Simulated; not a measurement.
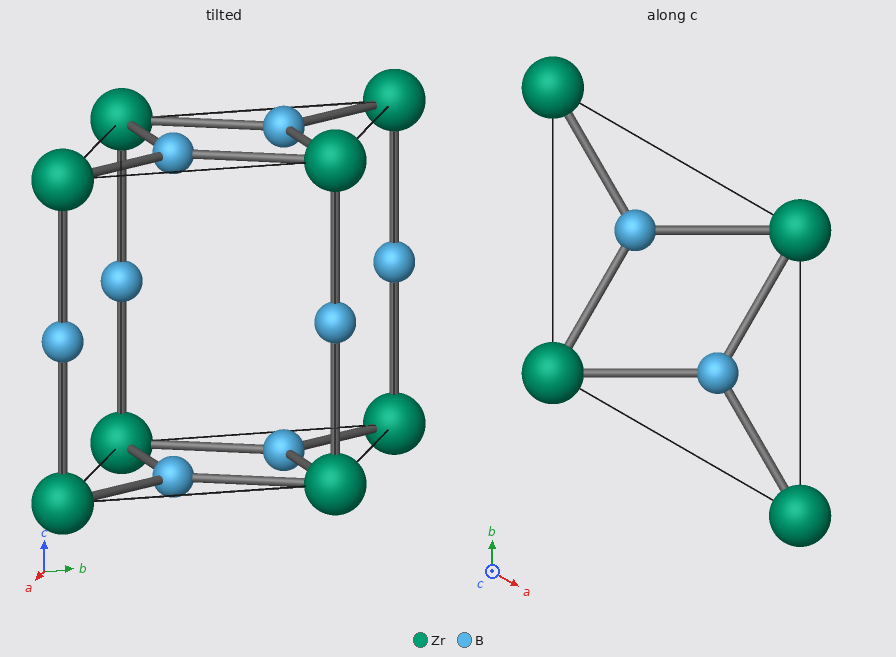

A ball-and-stick rendering, viewed slightly off an axis and along the c axis. The frame is the conventional unit cell; atoms at its boundary are shown with their periodic copies. Cell: a = 4.03 Å, b = 4.03 Å, c = 4.66 Å, α = 90.00°, β = 90.00°, γ = 120.00°.

The structure was taken from a structure type filled with these elements by a generator (whether the compound takes this form wasn't checked). Earlier steps of the study may have refined or changed the cell and positions. It was run through an electronic-structure code as a DFT input.

Describe the arrangement of the atoms.

Answer. Formula: ZrB3. The structure has P6/mmm (No. 191) symmetry and a primitive hexagonal lattice. With Z = 1, the cell contains 1 Zr, 3 B. Every Zr atom has eight B at about 2.3 Å as neighbours. B takes two kinds of site: 1b with two Zr in a linear arrangement at about 2.3 Å; 2c with three Zr in a trigonal planar arrangement at about 2.3 Å. The bonds build a three-dimensional framework.

The calculation used DFT PBE, scalar-relativistic, plane waves, PAW, with wavefunction cutoff 420 eV, k-mesh 15×15×10, Gaussian smearing of 0.1 eV, no spin polarisation.

Classify it as metallic or gapped, with the value.

Answer. No gap: in this calculation bands cross the Fermi level.

Give the Bader charge of each element.

Answer. Zr +1.27 e; B -0.46 to -0.35 e.

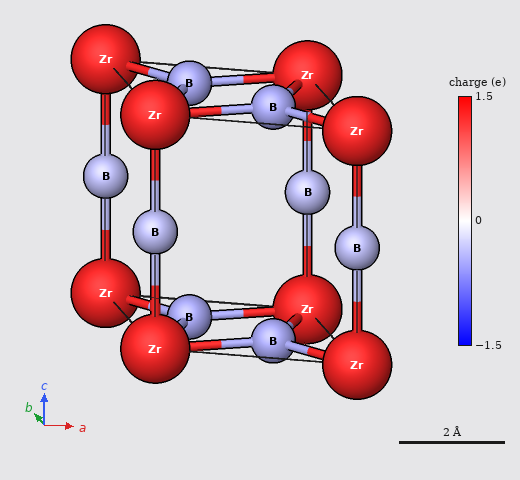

The atoms coloured by those charges. The run's cell of 4 atoms is drawn.

Has the structure come to rest?

Answer. Yes. All forces vanish to within 0.01 eV/Å. The pressure is 0.0 GPa, close to zero.

Run time: the PBE single point behind this (4 atoms in its input) took 48 s of wall time on one thread of Arm Neoverse V1, with a peak memory of 0.49 GiB. The command was `dft run input.yaml --threads 1 --pin off --max-ram 2048MiB --backend cpu --events-out ev --progress --plain --runs-dir out`. The host was shared, and the program was a development build.
